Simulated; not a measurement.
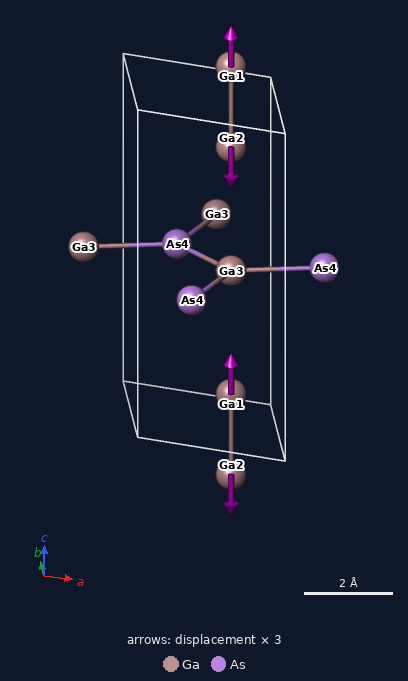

A relaxation of crystalline Ga$_{3}$As (a generated structure, set up in P-6m2) (coarse preliminary run). The starting structure is drawn; purple arrows show the displacements (the part carried along by the change of the cell is left out), magnified 3 times.

The picture is a ball-and-stick view of the cell of the calculation, seen from a free direction.

Method: DFT PBE, scalar-relativistic, plane waves, PAW. Set-up: plane-wave cutoff 420 eV; k-point mesh 6 × 6 × 2; occupations gaussian; smearing width 0.1 eV; no spin polarisation; cell and atoms relaxed; force threshold 0.04 eV/Å; at most 70 steps.

Atoms of which element are displaced furthest, and by how much?

Answer. Gallium: up to 0.34 Å, against 0.00 Å for arsenic.

Describe the change and its energy.

Answer. The largest moves relative to the cell, 0.34 Å, are those of Ga1 and Ga2. Ga2 goes along −c. As stays in place. The volume changes by +26.2 %, with a = b 3.698 → 4.175 Å (+12.9 %), c 7.946 → 7.871 Å (−0.9 %). Among the contacts that change: Ga1–Ga2 1.952 → 2.605 Å, Ga1–Ga3 2.997 → 2.633 Å, Ga3–As4 2.135 → 2.410 Å. The space group stays P-6m2 (No. 187). The energy falls by 710 meV per atom in 6 accepted moves (8 points after the start). Largest force component: 8.5 eV/Å at the start, 0.012 eV/Å at the end. Pressure: 20.91 GPa at the start and 0.02 GPa at the end. At 2 points the geometry stayed and the basis and grid were re-selected for the new cell (energy shift of 5.5 meV per atom at most each time).

Limits of the set-up: the k-point mesh may be coarse for a cell with partly filled bands.

Cost: the PBE cell relaxation behind this (4 atoms in its input) took 61 s of wall time on one thread of Intel Xeon Platinum 8259CL (Skylake/Cascade Lake), with a peak memory of 0.43 GiB. The command was `dft run input.yaml --threads 1 --pin off --max-ram 2560MiB --backend cpu --events-out ev --progress --plain --runs-dir out`. The host was shared, and the program was a development build.
